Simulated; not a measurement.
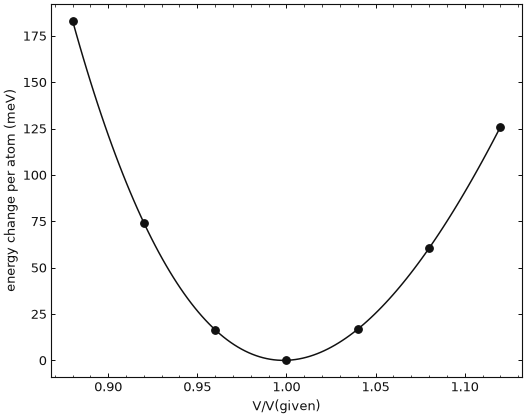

The picture above shows the energy change per atom against V/V(given).

Computed with an electronic-structure code: plane-wave DFT, scalar-relativistic PAW made under PBE with cores redone for the functional, no dispersion; the given relaxed cell is scaled uniformly, energy at zero smearing counts from the unscaled cell, pressure at the given Fermi-Dirac smearing is positive in compression. Level: LDA, no spin polarisation.

### For which of these solids was it computed?
A. Bi, Pm-3m (No. 221), 32.6 Å³/atom
B. Mn, P6_3/mmc (No. 194), 10.1 Å³/atom
C. Al, Pm-3m (No. 221), 19.3 Å³/atom
D. Pt, Im-3m (No. 229), 14.9 Å³/atom

B, Mn: energy change per atom from 0 meV to 183 meV, V0 10.04 Å³/atom, B0 332 GPa. The others give: Al, energy change per atom from 0.00 meV to 66.66 meV, V0 19.27 Å³/atom, B0 62.5 GPa; Bi, energy change per atom from 0 meV to 110 meV, V0 32.7 Å³/atom, B0 56.9 GPa; Pt, energy change per atom from 0 meV to 255 meV, V0 14.93 Å³/atom, B0 295 GPa.

For Mn, limits of the calculation: held non-magnetic: a magnetic state may lie lower.

Cost: 28 timed runs behind this needed 0.38 to 11 s of wall time each (median 0.7 s), on 2 threads of Arm Neoverse N1 or Arm Neoverse V2 (where recorded). Some hosts were shared, so the times are rough. The program was a development build.
